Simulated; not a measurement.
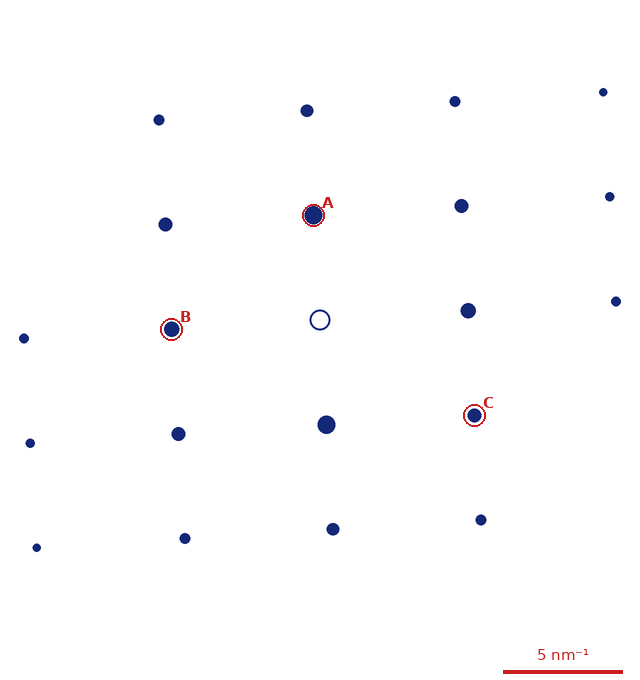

Simulated selected-area electron diffraction pattern (200 kV, kinematic approximation, thin crystal, B = 0.5 Å² for all atoms). The zone axis points towards the electron source and the pattern is seen from the source side.

Crystal: Ni, space group Pm-3m (No. 221), a = 2.26 Å. Structure: the end point of a relaxation with DFT, LDA (PW92), plane waves (420 eV) with PAW, scalar-relativistic; the starting structure was generated, so it need not be a known form of this composition.

```cif
data_structure
_symmetry_space_group_name_H-M 'Pm-3m'
_symmetry_Int_Tables_number 221
_cell_length_a 2.2600
_cell_length_b 2.2600
_cell_length_c 2.2600
_cell_angle_alpha 90.000
_cell_angle_beta 90.000
_cell_angle_gamma 90.000
_cell_volume 11.54
loop_
_atom_site_label
_atom_site_type_symbol
_atom_site_symmetry_multiplicity
_atom_site_Wyckoff_symbol
_atom_site_fract_x
_atom_site_fract_y
_atom_site_fract_z
_atom_site_occupancy
Ni1 Ni 1 a 0.00000 0.00000 0.00000 1
```

Spot A is indexed 0 0 -1 and spot B -1 1 0.

Question: What are the indices of the remaining marked spot?

Answer: C = −A − B = 1 -1 1 (d = 1.305 Å).

Question: Find the zone axis.

Answer: The cross product of A and B is parallel to [110]; every spot obeys hu + kv + lw = 0.

Timing: the run behind this needed 11 s on 2 threads (processor not recorded). The program was a development build.
